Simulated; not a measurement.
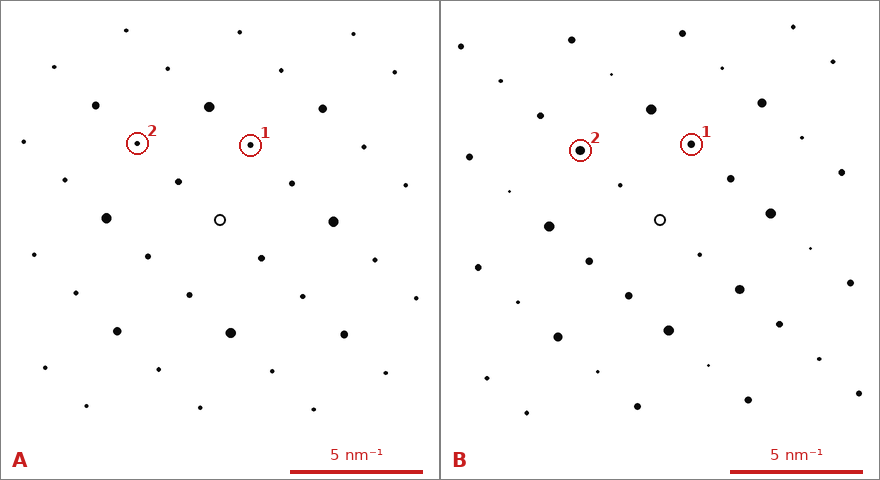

Kinematic electron diffraction patterns (300 kV, B = 0.5 Å², same scale) along [100] of the run's own cell, for the start and the end of one relaxation of YSi2 with DFT, PAW plane waves, r2scan. k mesh 9×9×9. The start is a generated model structure, and the relaxation ends in the nearest stationary point of its symmetry, not necessarily the ground state. Spot 1 is 0 -1 -1 and spot 2 is 0 0 -2 in both.

Start structure:

```
CELL_PARAMETERS angstrom
0.00000 3.47458 0.00000
3.47458 0.00000 0.00000
1.73729 1.73729 -4.66766
ATOMIC_POSITIONS crystal
Y 0.00000 0.00000 0.00000
Si 0.33300 0.33300 0.33400
Si 0.66700 0.66700 0.66600
```

> Which pattern belongs to the start structure, and which to the relaxed one?

A is the start: its cell gives d(1) = 3.256 Å, d(2) = 2.334 Å and an angle of 69.6°. B is the relaxed structure, with d(1) = 3.208 Å (-1.5 %), d(2) = 2.489 Å (+6.7 %) and 71.2°.

> Name reflections whose intensity changes strongly on relaxation.

0 0 2 goes from 6.2 to 73 % of the strongest spot; 0 0 1 goes from 19 to 1.9 % of the strongest spot; 0 1 0 goes from 10 to 28 % of the strongest spot.

> Summarise the relaxation behind the change.

The volume changed by +1.5 % to 19.06 Å³ an atom; with the mean shift removed, the atoms moved by up to 0.38 Å relative to the cell; the space group stayed I4/mmm (No. 139); the free energy fell by 350 meV an atom. Relaxed cell: a = 3.389 Å, b = 3.389 Å, c = 5.526 Å, α = 72.14°, β = 72.14°, γ = 90.00°.

The run behind this (3 atoms in its input) needed 27 s of wall time on 2 threads (processor not recorded). Launch command: `dft run input.yaml --threads 2 --pin off --max-ram 3584MiB --backend cpu --events-out ev --progress --plain --runs-dir out`. The program was a development build.
